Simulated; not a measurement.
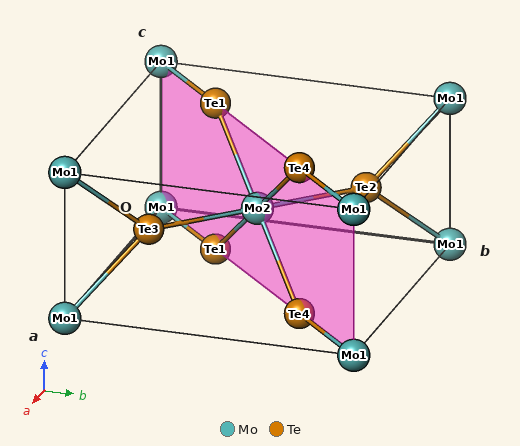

For Te₂Mo, the geometry relaxed with DFT, PBEsol, plane waves, PAW; the starting structure was generated, so it need not be a known form of this composition: the shaded plane is a symmetry element of the crystal. The drawing is computed from the coordinates (standard cell, symmetry found to 0.002 Å).

a = 6.661 Å, b = 6.661 Å, c = 3.457 Å, α = 90.00°, β = 90.00°, γ = 90.00°.

| atom | x | y | z |
| --- | --- | --- | --- |
| Mo1 | 0.0000 | 0.0000 | 0.0000 |
| Mo2 | 0.5000 | 0.5000 | 0.5000 |
| Te1 | 0.2822 | 0.2822 | 0.0000 |
| Te2 | 0.2178 | 0.7822 | 0.5000 |
| Te3 | 0.7822 | 0.2178 | 0.5000 |
| Te4 | 0.7178 | 0.7178 | 0.0000 |

Is it a mirror or a glide plane, and what is the operation?

Answer. It is a mirror plane, parallel to (1 −1 0), through (1/2, 1/2, 1/2): x, y, z → y, x, z.

Onto which atom does it carry each atom (up to whole multiples of a, b and c)?

Answer. Mo1 → Mo1, Mo2 → Mo2, Te1 → Te1, Te2 → Te3, Te3 → Te2, Te4 → Te4.

What is the crystal's space group?

Answer. P4₂/mnm (No. 136).

The PBEsol relaxation behind this (6 atoms in its input) took 47 s of wall time on 2 threads of AMD EPYC 7R13 (Zen 3), with a peak memory of 0.67 GiB. The host was shared, so the time is rough. The program was a development build.
